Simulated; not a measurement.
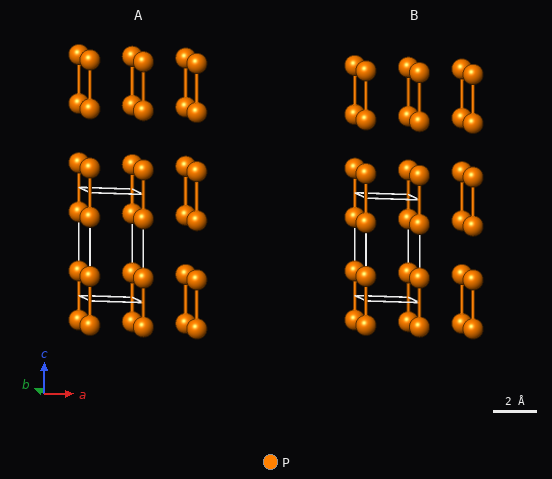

Two geometries of solid P (a generated structure, set up in P6/mmm) (coarse preliminary run), drawn at one scale. One is the start of a relaxation, the other its converged end. The picture is a ball-and-stick view of the cell of the calculation, repeated 2 × 1 × 2 with one cell outlined, seen from a free direction.

Theory: DFT PBE, scalar-relativistic, plane waves, PAW. (plane-wave cutoff 420 eV; k-point mesh 9 × 9 × 4; occupations gaussian; smearing width 0.1 eV; no spin polarisation; cell and atoms relaxed; force threshold 0.04 eV/Å; at most 70 steps)

**Which of the two is the end point?**

Structure A is the relaxed one. After 5 accepted moves (9 points after the start) the energy has fallen by 10.4 meV per atom. The largest force component goes from 0.097 to 0.0005 eV/Å. The pressure goes from 1.86 to −0.08 GPa. The line search rejected the trial steps at points 5, 7 of the run, counted from 0. The SCF was repeated twice at an unchanged geometry on a basis and grid sized afresh for the cell, which shifted the energy by 0.3 meV per atom at most. The largest moves relative to the cell, 0.062 Å, are those of P atoms. The volume changes by +4.9 %, with a = b 2.652 → 2.646 Å (−0.2 %), c 4.844 → 5.101 Å (+5.3 %). The space group stays P6/mmm (No. 191). The run took 6.7 s on 1 thread of Arm Neoverse V2 (shared host), peak memory 0.27 GiB.
